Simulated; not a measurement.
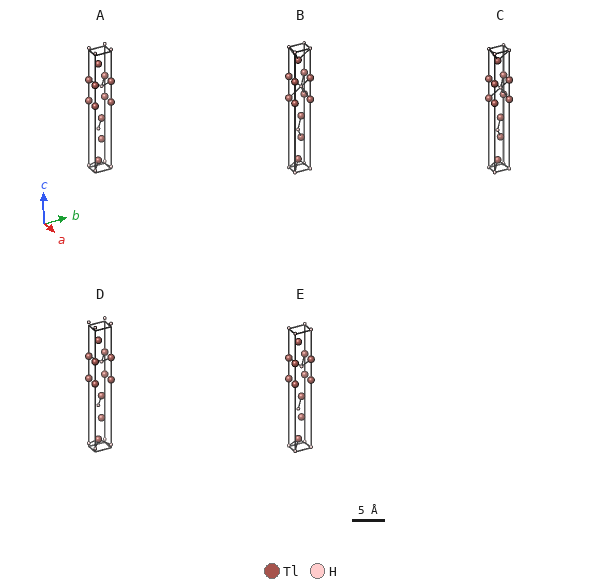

5 geometries from one relaxation of crystalline Tl₂H (built on the 3R molybdenite_160 type) (coarse preliminary run), in shuffled order. The picture is a ball-and-stick view of the conventional cell (3 times the calculation's cell), seen slightly off an axis. Lengths and directions refer to the drawn axes.

Case: 3R molybdenite type (R3m, No. 160).

Theory: DFT PBE, scalar-relativistic, plane waves, PAW. Settings: plane-wave cutoff 420 eV; k-point mesh 6 × 6 × 6; occupations gaussian; smearing width 0.1 eV; no spin polarisation; cell and atoms relaxed; force threshold 0.04 eV/Å; at most 70 steps.

Put them in the order of the run, from the start to the converged end.

Answer. C, B, E, A, D. They are steps 0, 1, 5, 7, 11, at +111 meV per atom, +36.3 meV per atom, +22.9 meV per atom, +7.9 meV per atom relative to the last. After 9 accepted moves (11 points after the start) the energy has fallen by 111 meV per atom. Largest force component: 0.7 eV/Å at the start, 0.0078 eV/Å at the end. The pressure goes from 6.76 to 0.01 GPa. The line search rejected the trial step at point 2 of the run, counted from 0. At 1 point the geometry stayed and the basis and grid were re-selected for the new cell (energy shift of 1.8 meV per atom at most each time). The H atom moves most relative to the cell: 0.50 Å along +c. By element the largest moves are H 0.50 Å, Tl 0.44 Å. The volume changes by +20.5 %, with a = b 3.295 → 3.578 Å (+8.6 %), c 19.138 → 19.557 Å (+2.2 %). Some distances before and after: H–Tl 2.463 → 3.274 Å, H–Tl 2.463 → 2.309 Å. The space group stays R3m (No. 160).

Timing: the PBE cell relaxation behind this (3 atoms in its input) took 44 s (wall time) on one thread of Arm Neoverse V1, with a peak memory of 0.35 GiB. The command was `dft run input.yaml --threads 1 --pin off --max-ram 2560MiB --backend cpu --events-out ev --progress --plain --runs-dir out`. The host was shared, and the program was a development build.
